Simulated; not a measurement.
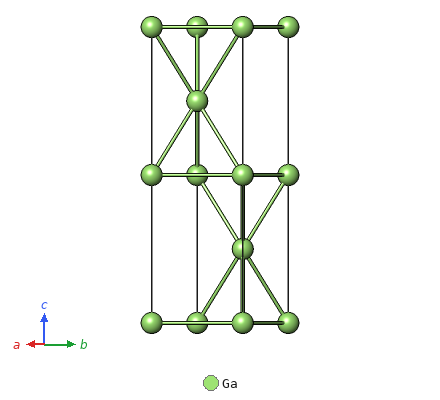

The structure, seen along [210]; the drawing may span several cells.

Structure (in its standard cell), the end point of a relaxation with DFT, PBEsol, plane waves (420 eV) with PAW, scalar-relativistic; the starting structure was generated, so it need not be a known form of this composition:

```cif
data_structure
_symmetry_space_group_name_H-M 'P6_3/mmc'
_symmetry_Int_Tables_number 194
_cell_length_a 2.9330
_cell_length_b 2.9330
_cell_length_c 9.5310
_cell_angle_alpha 90.000
_cell_angle_beta 90.000
_cell_angle_gamma 120.000
_cell_volume 71.01
loop_
_atom_site_label
_atom_site_type_symbol
_atom_site_symmetry_multiplicity
_atom_site_Wyckoff_symbol
_atom_site_fract_x
_atom_site_fract_y
_atom_site_fract_z
_atom_site_occupancy
Ga1 Ga 2 a 0.00000 0.00000 0.00000 1
Ga2 Ga 2 c 0.33333 0.66667 0.25000 1
```

### What does the kinematic electron diffraction pattern along [210] look like at 100 kV (B = 0.5 Å²)?

The spots form a rectangular net whose two shortest vectors correspond to d = 2.38 Å and 1.47 Å, 90.0° apart. They are 0 0 4 and 1 -2 0. The pattern has symmetry 2mm. A glide plane extinguishes reflections such as 1 -2 -1, 1 -2 1, 1 -2 -3; a screw axis and a glide plane both extinguish reflections such as 0 0 1, 0 0 3, 0 0 5; reflections such as 0 0 2, 0 0 6, 1 -2 -2 are allowed by the space group alone, but for these atoms absent or too weak to see.

Strongest reflections with d > 0.80 Å, one of each family (|F|² from tabulated Gaussian fits of the electron scattering factors, times a small damping for the curvature of the Ewald sphere):

| hkl | d (Å) | I (strongest = 100) |
| --- | --- | --- |
| 0 0 4 | 2.383 | 100 |
| 1 -2 0 | 1.466 | 38 |
| 1 -2 4 | 1.249 | 26 |
| 0 0 8 | 1.191 | 23 |
| 1 -2 8 | 0.925 | 11 |

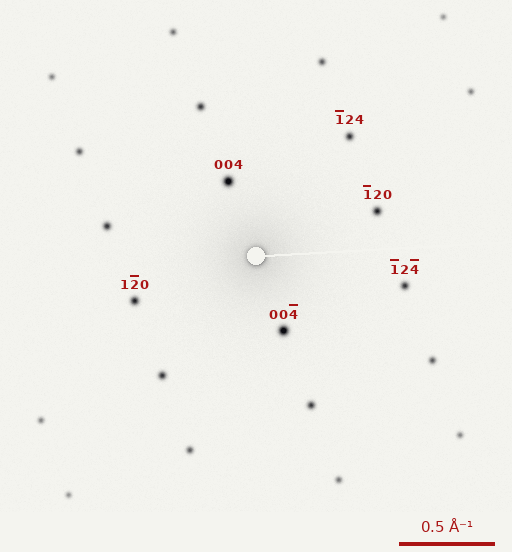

Calculated pattern, seen from the source side with [210] pointing towards the source.

Cost: the PBEsol relaxation behind this (4 atoms in its input) needed 22 s of wall time on 2 threads (processor not recorded). The program was a development build.
